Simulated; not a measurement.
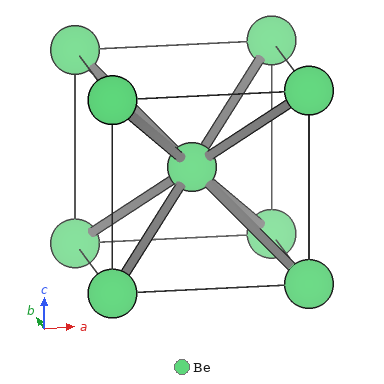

System: Be, space group Im-3m (No. 229). The picture shows the conventional cell.

Starting cell:
```cif
data_structure
_symmetry_space_group_name_H-M 'P 1'
_symmetry_Int_Tables_number 1
_cell_length_a 2.1671
_cell_length_b 2.1671
_cell_length_c 2.1671
_cell_angle_alpha 109.471
_cell_angle_beta 109.471
_cell_angle_gamma 109.471
_cell_volume 7.83
loop_
_atom_site_label
_atom_site_type_symbol
_atom_site_fract_x
_atom_site_fract_y
_atom_site_fract_z
_atom_site_occupancy
Be1 Be 0.00000 0.00000 0.00000 1
```

Computed with an electronic-structure code: plane-wave DFT, scalar-relativistic PAW made under PBE with cores redone for the functional, no dispersion; the given relaxed cell is scaled uniformly, energy at zero smearing counts from the unscaled cell, pressure at the given Fermi-Dirac smearing is positive in compression. Level: BLYP, no spin polarisation.

wave cutoff 420 eV; smearing width 0.1 eV; k mesh 20×20×20.

V(given) is 7.83 Å³/atom.

Predict the energy change per atom against V/V(given). The V/V(given) takes the values 0.88, 0.92, 0.96, 1.00, 1.04, 1.08, 1.12.

A third-order Birch–Murnaghan fit gives V0 = 7.82 Å³/atom, B0 = 122 GPa and B′ = 3.4. The energy change per atom is 50.40 meV at V/V(given) 0.88 and 37.23 meV at 1.12; the lowest computed point is at V/V(given) 1.00 (0.00 meV).

```csv
V/V(given),energy change per atom (meV)
0.88,50.40
0.92,20.74
0.96,4.68
1.00,0.00
1.04,4.86
1.08,17.72
1.12,37.23
```

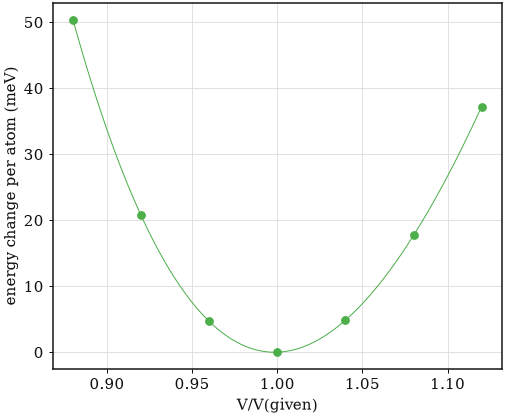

Run times: 7 timed runs behind this (BLYP equation of state) took 0.6 to 0.81 s of wall time each (median 0.68 s), on 2 threads (processor not recorded). The program was a development build.
